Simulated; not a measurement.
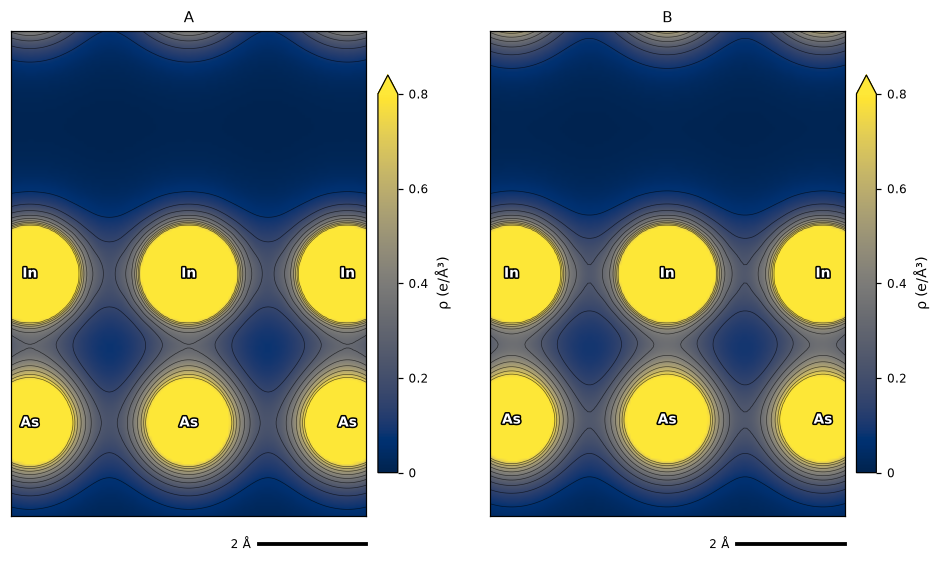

InAs. The valence pseudo-density of two cells that differ in size, on the (110) plane of each (indices in the axes of the calculation cell), at one length scale and on one colour scale: A has 29.3 Å³ an atom and B 27.7.

Level of theory: Kohn-Sham DFT of a periodic cell, PBE, built-in PAW.

In a PAW calculation such maps are meaningful between the atoms, not at the nuclei.

Q: What changes from the larger cell to the smaller?

A: From the larger cell to the smaller, the shortest In–In contact goes from 2.95 to 2.89 Å, and the density at its midpoint from 0.22 to 0.25 e/Å³; In–As goes from 2.77 to 2.71 Å, and the density at its midpoint from 0.32 to 0.35 e/Å³; the pressure goes from 0.2 to 3.1 GPa.

PAW datasets: the set soft_1.

Time and hardware: of two timed runs behind this (PBE single point; inputs of 2 atoms), the shorter needed 3.7 s of wall time and the longer 3.9 s, on 2 threads of Arm Neoverse V1. The hosts were shared, so the times are rough. The program was a development build.
